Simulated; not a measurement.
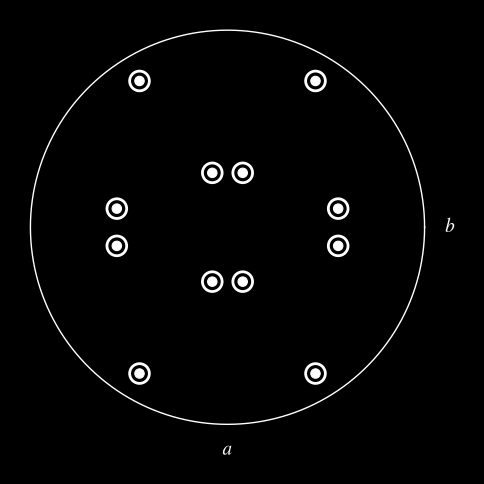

Stereographic projection: filled dots lie in the upper hemisphere, open rings in the lower. The c axis points at the viewer. The poles are all faces of one general form. Computed from the symmetry operations of a computed or model structure of composition Si.

> Identify the point group and its elements.

m-3 (Th), order 24, cubic system: four threefold axes, three twofold axes, three mirror planes, an inversion centre.

> Can such a crystal be piezoelectric, pyroelectric or chiral?

It is centrosymmetric, so neither piezoelectric nor pyroelectric; it is not chiral.

The run behind this (8 atoms in its input) needed 3 s of wall time on 2 threads (processor not recorded). The program was a development build.
